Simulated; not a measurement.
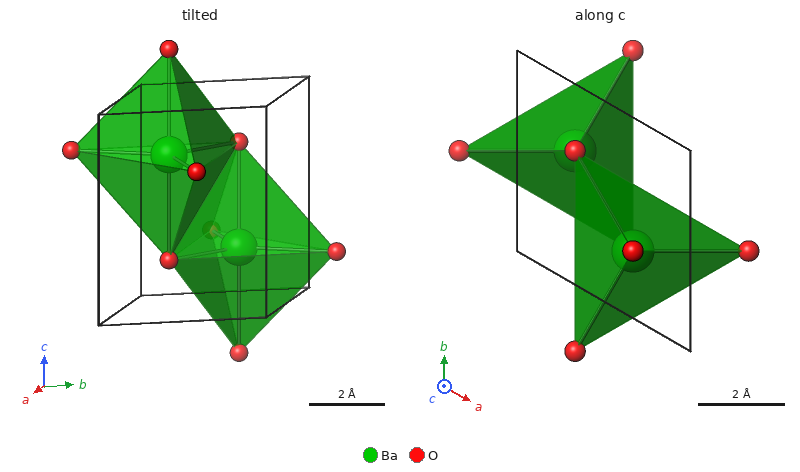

Drawn in the polyhedral manner and seen slightly off an axis and along the c axis. The box is the simulation cell; atoms on or close to its faces, edges and corners are drawn wherever they repeat. A few atoms beyond the faces are included.

The input file of the run:
```yaml
crystal:
  lattice:
    - [4.7030465936, 0.0, 0.0]
    - [-2.3515232968, 4.0729578252, 0.0]
    - [0.0, 0.0, 5.7834998654]
  atoms:
    - { symbol: Ba, position: [0.3333333333, 0.6666666667, 0.25] }
    - { symbol: Ba, position: [0.6666666667, 0.3333333333, 0.75] }
    - { symbol: O, position: [0.6666666667, 0.3333333333, 0.25] }
    - { symbol: O, position: [0.3333333333, 0.6666666667, 0.75] }
kpoints:
  mp_grid: { grid: [6, 6, 6] }
  band_path:
    path:
      - [0.0, 0.0, 0.0]
      - [0.5, 0.0, 0.0]
      - [0.3333333333, 0.3333333333, 0.0]
      - [0.0, 0.0, 0.5]
      - [0.5, 0.0, 0.5]
      - [0.3333333333, 0.3333333333, 0.5]
    npoints: 1
hamiltonian:
  xc: r2scan
scf:
  occupations: { method: fixed }
  n_extra_bands: 5
output:
  forces: true
  stress: true
  eigenvalues: true
  write_density: true
  write_potential: true
  elf: true
  volumetric_format: npy
```
Run as:
```sh
dft run input.yaml --threads 4 --pin off --max-ram 3686MiB --backend cpu --events-out ev --progress --plain --runs-dir out
```

Results below were computed with DFT, r2SCAN, plane waves, PAW; the settings were a cutoff energy of 500 eV, a 6×6×6 sampling of the Brillouin zone, no spin polarisation.

> Is it conducting or gapped at this level?

A semiconductor at this level, with a gap of 2.47 eV, indirect, though the smallest direct gap is only 7 meV larger.

> Under what pressure is the structure?

The computed pressure is -5.2 GPa (stretched: it would shrink).

Origin of the cell: a structure type filled with these elements by a generator (whether the compound takes this form wasn't checked). The cell was then strained or its atoms displaced on purpose. It was run through an electronic-structure code as a DFT input.

At this level of theory the cell isn't at rest (stretched, at -5 GPa), so its distances can differ from those at equilibrium, the more so the softer the solid.

Time and hardware: the r2SCAN single point behind this (4 atoms in its input) took 10 s of wall time on 4 threads (processor not recorded). The program was a development build.
